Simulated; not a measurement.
System: SnO₂, space group Fm-3m (No. 225) (one of a set of cubic test structures, which need not be the stable phase).

One of the inputs:
```
crystal:
  lattice:
    - [0.0, 2.554184317355, 2.554184317355]
    - [2.554184317355, 0.0, 2.554184317355]
    - [2.554184317355, 2.554184317355, 0.0]
  atoms:
    - { symbol: Sn, position: [0, 0, 0] }
    - { symbol: O, position: [0.25, 0.25, 0.25] }
    - { symbol: O, position: [0.75, 0.75, 0.75] }
kpoints:
  mp_grid: { grid: [12, 12, 12] }
hamiltonian:
  xc: r2scan
  pseudopotentials:
    kind: all_electron
    nuclear_model: point
    lapw: { basis_error: "0.25 meV" }
scf:
  occupations: { method: fermi_dirac, width: 0.1 }
  convergence: { dr2_threshold: "1e-9 eV" }
  max_iter: 300
output:
  forces: true
  stress: true
```

Command:
```bash
dft run input.yaml --threads 2
```

Method: equation of state of a cubic crystal from periodic Kohn-Sham density functional theory without spin, third-order Birch-Murnaghan fit to the free energies; pressure of the converged LAPW basis (development build). Level: r2SCAN.

```tsv
setting	value
structure type	fluorite
atoms in cell	3
space group number	225
lattice centring	face-centred primitive
k mesh	12×12×12
occupation method	Fermi–Dirac
occupation width	0.1 eV
datasets	all-electron LAPW
density tolerance	1e-09 eV
bands	29
nucleus	point
search for lower states	default
```

What does the calculation give for the energy above the lowest point and pressure against volume? The volume takes the values 10.43, 10.77, 11.11, 11.45, 11.79 Å³/atom.

A third-order Birch–Murnaghan fit gives V0 = 10.84 Å³/atom, B0 = 227 GPa and B′ = 4.8. The energy above the lowest point is 11.6 meV/atom at volume 10.43 Å³/atom and 49.4 meV/atom at 11.79 Å³/atom; the lowest computed point is at volume 10.77 Å³/atom (0.0 meV/atom). The pressure falls from 9.7 GPa at volume 10.43 Å³/atom to −15.5 GPa at 11.79 Å³/atom, and changes sign near 10.85 Å³/atom.

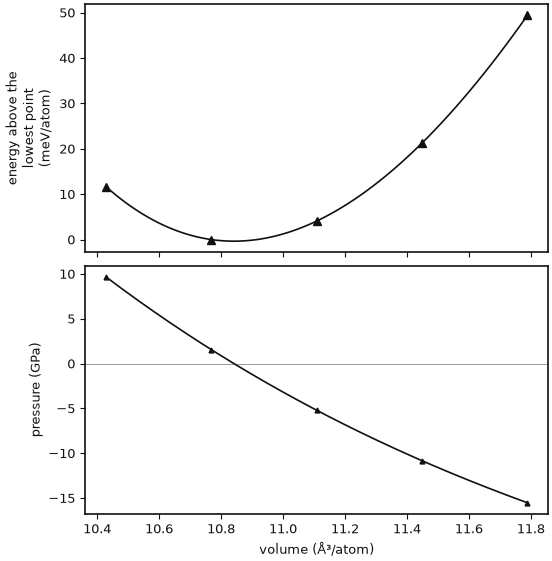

Caveats: cubic model structure, not the ambient form.
